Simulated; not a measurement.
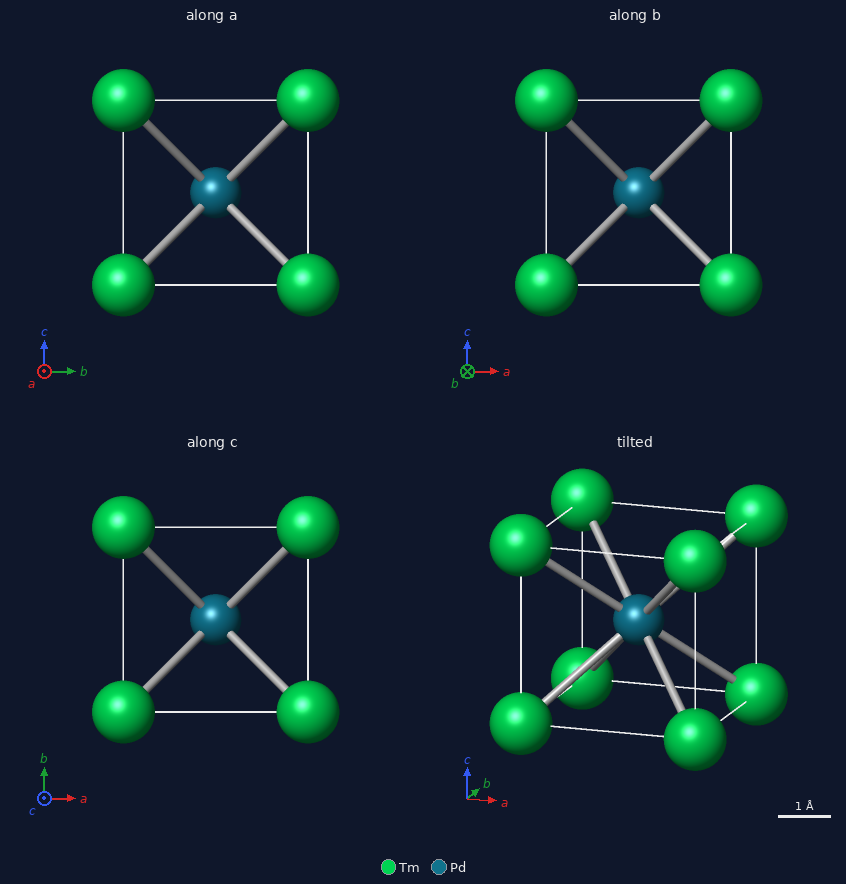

A ball-and-stick picture of a crystal structure, seen along the a axis, along the b axis, along the c axis and slightly off an axis. The conventional unit cell is drawn as a box.

Lattice parameters: a = 3.563 Å, b = 3.563 Å, c = 3.563 Å, α = 90.00°, β = 90.00°, γ = 90.00°.

Write down what is shown as a table of Wyckoff sites.

Answer. Space group Pm-3m (No. 221).
| atom | site | x | y | z |
| --- | --- | --- | --- | --- |
| Tm | 1a | 0.0000 | 0.0000 | 0.0000 |
| Pd | 1b | 0.5000 | 0.5000 | 0.5000 |

Starting structure: a structure type known for this compound. Earlier steps of the study, as a rule a relaxation of our own, may have changed the cell and positions, so they can lie some per cent off the listed ones. An electronic-structure calculation with the program was run on it.

Run time: the PBE+U single point behind this (4 atoms in its input) took 20 s (wall time) on 2 threads of Arm Neoverse V1, with a peak memory of 0.71 GiB. The host was shared, so the time is rough. The program was a development build.
